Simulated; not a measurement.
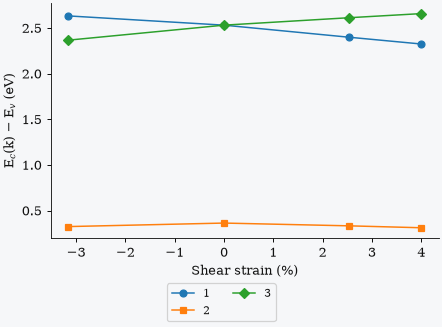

Lowest conduction level at each named k point, counted from the valence-band top at Γ. The curves are numbered.

System: zincblende HgS, space group F-43m, 2 atoms in the primitive cell, relaxed with r2SCAN; unstrained, cubic a = 5.930 Å. The cell is sheared in the xy plane (engineering strain), and the atoms are relaxed again with r2SCAN. Points keep the names of the unstrained cell; those that the strain makes unlike carry their directions on the cubic axes x, y, z. HSE06, built-in PAW set, no spin polarisation, no spin-orbit coupling, 6×6×6 k mesh, 420 eV cutoff, Fermi-Dirac smearing of 0.02 eV.

> Which curve belongs to which k point: L [11−1]/[111], L [1−1−1]/[1−11] and Γ?

1 is L [1−1−1]/[1−11]; 2 is Γ; 3 is L [11−1]/[111]. Γ goes from 0.33 through a maximum of 0.36 eV near 0 % to 0.31 eV, L [1−1−1]/[1−11] falls by 0.30 eV and L [11−1]/[111] rises by 0.29 eV.

> Which of these conduction levels is lowest, and does that change?

The lowest is the one at Γ, over the whole range, so among these points the gap stays direct.

The strain splits the threefold valence top at Γ, and levels count from its highest part. Spin-orbit coupling is left out, which matters for Hg. The k mesh is thin for exact exchange. The PAW data sets were made with another functional. The usual form of HgS is cinnabar.

Run times: 4 timed runs behind this (HSE06 single point; inputs of 2 atoms) took 47 s to 2 min of wall time each, on 2 to 4 threads (processor not recorded). The program was a development build.
